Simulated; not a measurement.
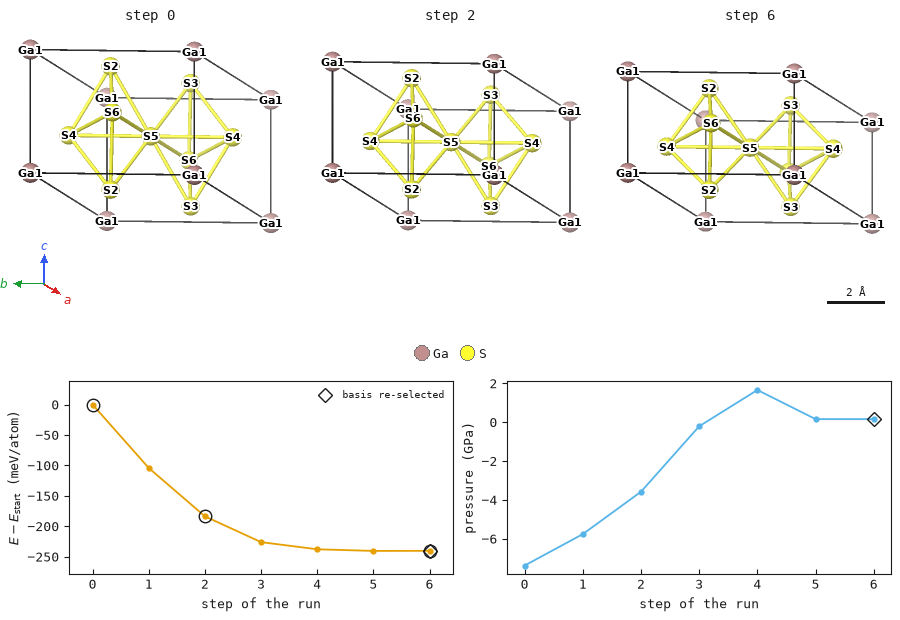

Frames of a relaxation of crystalline GaS5 (a generated structure, set up in P6/mmm) (coarse preliminary run), marked on the history of the run. A ball-and-stick model of the cell of the calculation, seen from a free direction.

Method: DFT PBE, scalar-relativistic, plane waves, PAW. (plane-wave cutoff 420 eV; k-point mesh 3 × 3 × 4; occupations gaussian; smearing width 0.1 eV; no spin polarisation; cell and atoms relaxed; force threshold 0.04 eV/Å; at most 70 steps)

### Describe the path.

The energy falls by 240 meV per atom in 5 accepted moves (6 points after the start). All forces vanish by symmetry, so only the cell relaxes. Pressure: −7.38 GPa at the start and 0.16 GPa at the end. At 1 point the geometry stayed and the basis and grid were re-selected for the new cell (energy shift of 0.2 meV per atom at most each time). The atoms keep their places relative to the cell (all moves are under 0.005 Å). Cell: a = b 5.843 → 5.935 Å (+1.6 %), c 4.652 → 3.827 Å (−17.7 %). Volume −15.1 %. Near-neighbour distances that change, for instance: S2–S4 2.873 → 2.568 Å, S4–S5 2.921 → 2.967 Å. The space group stays P6/mmm (No. 191). Energy changes below include the shifts from bases selected anew. From step 0 to 2: volume −12.1 %, energy −184 meV per atom. From step 2 to 6: volume −3.4 %, energy −56.6 meV per atom.

```
step  E − E(0), meV/atom  pressure, GPa  volume, Å³/atom                      note
   0                0.00          -7.38           22.923                          
   1             -104.09          -5.76           21.408                          
   2             -183.53          -3.57           20.146                          
   3             -225.91          -0.20           19.083                          
   4             -237.65           1.66           19.036                          
   5             -240.35           0.16           19.457                          
   6             -240.18           0.16           19.457  same geometry, new basis
```

The PBE cell relaxation behind this (6 atoms in its input) took 33 s of wall time on one thread of Intel Xeon at 2.5 GHz (Skylake/Cascade Lake), with a peak memory of 0.41 GiB. Command: `dft run input.yaml --threads 1 --pin off --max-ram 2560MiB --backend cpu --events-out ev --progress --plain --runs-dir out`. The host was shared with other jobs. The program was a development build.
